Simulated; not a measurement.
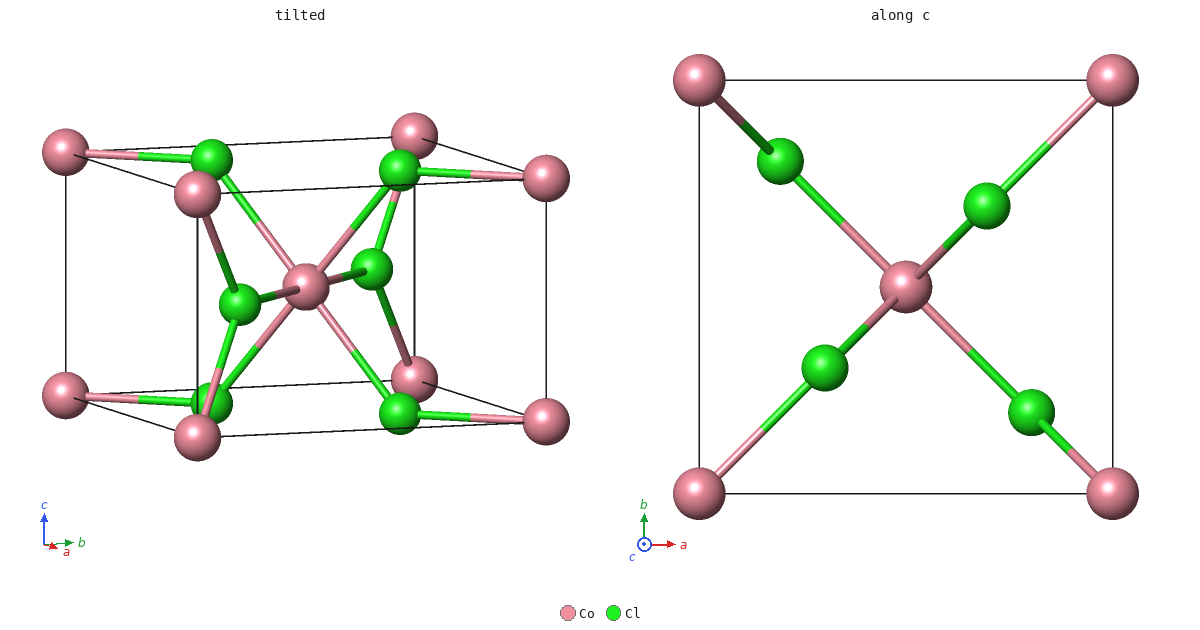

The crystal in a ball-and-stick representation, seen slightly off an axis and along the c axis. The wireframe shows the conventional unit cell. Cell: a = 5.68 Å, b = 5.68 Å, c = 3.73 Å, α = 90.00°, β = 90.00°, γ = 90.00°.

This is a generated cell, made by putting these elements into a known structure type (the compound may or may not exist in this form), not relaxed. It went into a calculation with the program.

> Summary of the structure:

The stoichiometry is CoCl2. The symmetry is that of P4_2/mnm (No. 136), on a primitive tetragonal lattice. In terms of structure types, this is rutile. The cell comprises 2 formula units: 2 Co, 4 Cl. About every Co there are six Cl in a distorted octahedral arrangement at about 2.4 Å. Each Cl atom is coordinated by three Co at about 2.4 Å. The bonds build a three-dimensional framework.

Run with an electronic-structure code, DFT, PAW plane waves, r2SCAN+U and these settings: a cutoff energy of 500 eV, 4×4×6 k-mesh, Fermi-Dirac smearing of 0.1 eV, U_eff = 5.89 eV on Co d, collinear spins.

> Which atoms carry magnetic moments in this run, and how do they order?

The state reached is antiferromagnetic. Sizes: Co 2.7 μB; net moment 0.0 μB in the run's cell of 6 atoms.

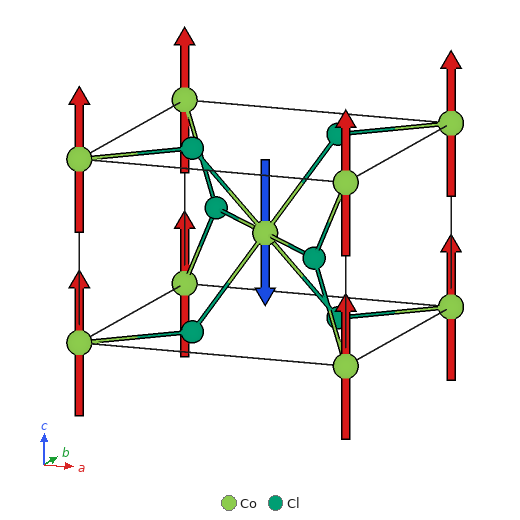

Site moments above 0.25 μB as arrows, small induced ones on non-metal atoms left out (red along the largest or up, blue against, purple across). The run's cell of 6 atoms is drawn.

> Classify it as metallic or gapped, with the value.

An insulator at this level, with a gap of 4.42 eV on the k-mesh.

> What charge does Bader's analysis assign to each element?

Co +1.35 e; Cl -0.67 e.

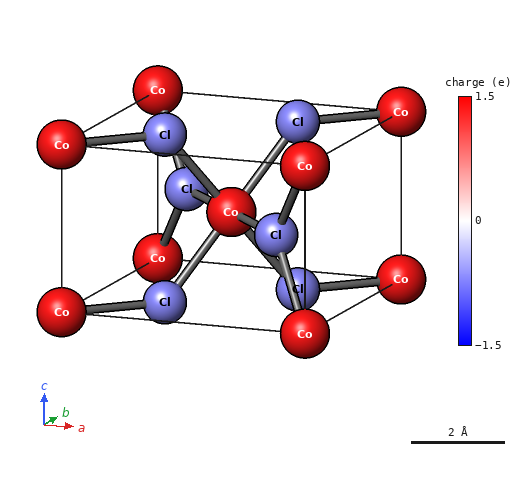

The atoms coloured by those charges. The run's cell of 6 atoms is drawn.

> Is this an equilibrium geometry for the method given?

No. The largest force is 0.05 eV/Å, on Cl. The pressure is 2.8 GPa, so the cell would expand.

The run behind this (6 atoms in its input) took 68 s of wall time on one thread (processor not recorded). The program was a development build.
